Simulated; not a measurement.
La

Input file:

```
crystal:
  lattice:
    - [3.3068225579, 0.0, 0.0]
    - [0.0, 3.3068225579, 0.0]
    - [0.0, 0.0, 3.3068225579]
  atoms:
    - { symbol: La, position: [0.0, 0.0, 0.0], spin: 0.425 }
hamiltonian:
  xc: r2scan
  pseudopotentials:
    kind: paw
    paw:
      La: "pseudopotentials/La.paw"
basis:
  ecutwfc: 500
  fft_grid_basis: typed
kpoints:
  mp_grid: { grid: [11, 11, 11], shift: [0, 0, 0] }
magnetization:
  spin_polarized: true
scf:
  occupations: { method: fermi_dirac, width: 0.05 }
  lower_state_search: "off"
output:
  stress: true
  write_density: true
  write_potential: true
  elf: true
  volumetric_format: npy
```

Launched as:

```sh
dft run input.yaml --threads 2 --pin off --max-ram 6144MiB --backend cpu --events-out ev --progress --plain --runs-dir out
```

Below, planes, directions and counts refer to the conventional cell (a = 3.31 Å, b = 3.31 Å, c = 3.31 Å, α = 90.00°, β = 90.00°, γ = 90.00°).

Space group Pm-3m; set up as La, simple cubic; a generated structure, not necessarily the stable one; changed on purpose from its base cell (volume × 0.96); spin-polarised.

Computed with an electronic-structure code, DFT, r2SCAN, plane waves (500 eV) with PAW, scalar-relativistic.

> What will maps of the valence pseudo-density, electron localisation function and spin density show?

La–La (3.31 Å): ρ is about 0.15 e/Å³ halfway; the ELF is about 0.10 at the midpoint: no shared electron pair shows on this line.
The largest spin moments sit on La: +0.4 μB in one cell of 1 atoms: parallel main moments, as they must be, since the calculation's own cell holds one magnetic site. The cell of the calculation (1 atoms) carries 0.6 μB of net spin moment.

> Does the calculation give a band gap?

It is metallic or semimetallic at this level of theory: no gap opens.

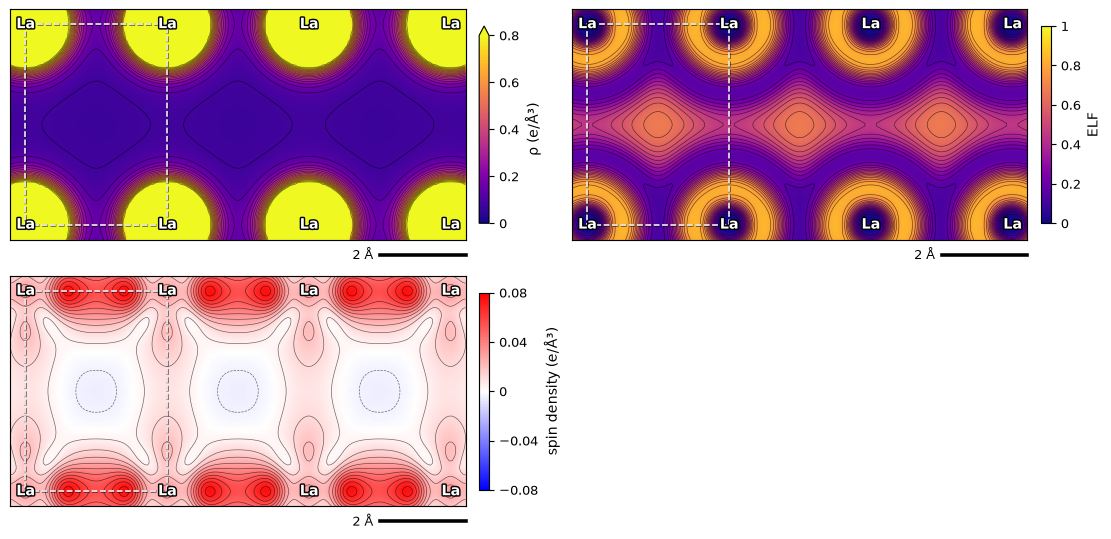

Computed valence pseudo-density, electron localisation function and spin density on the (110) plane of the conventional cell, in this order. 

Run time: a run of the r2SCAN equation of state behind this took 20 s (wall time) on 2 threads of Arm Neoverse N1, with a peak memory of 0.38 GiB. The host was shared, and the program was a development build.
